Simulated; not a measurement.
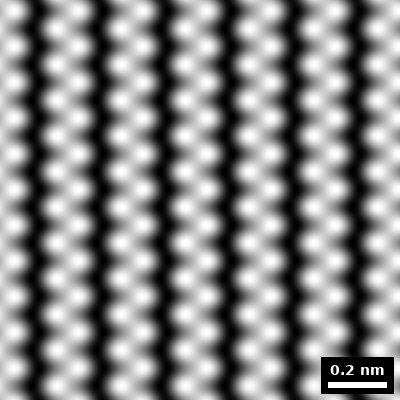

HRTEM-like image of V (P6_3/mmc, No. 194) along [102]. Simulated in the weak-phase-object approximation with neutral-atom potentials: 200 kV, Cs = −40 µm, defocus +120 Å (negative is underfocus), defocus spread 15 Å, aperture 0.96 1/Å. Structure: the end point of a relaxation at fixed volume with DFT r2SCAN, scalar-relativistic, plane waves, PAW; the starting structure was generated, so it need not be a known form of this composition.

**What point resolution do these settings give, and which lattice spacings pass?**

About 1.0 Å (0.66 |Cs|^(1/4) λ^(3/4) with λ = 0.0251 Å). The spacings that carry visible contrast are {100} at 2.25 Å, {200} at 1.12 Å, {201} at 1.09 Å.

**Do the atom columns appear dark or bright, and why?**

Bright. With negative Cs and overfocus sin χ is positive over the pass band, so the strongest columns (V) come out brighter than the background.

The r2SCAN fixed-volume relaxation behind this (2 atoms in its input) needed 49 s on 2 threads (processor not recorded). The program was a development build.
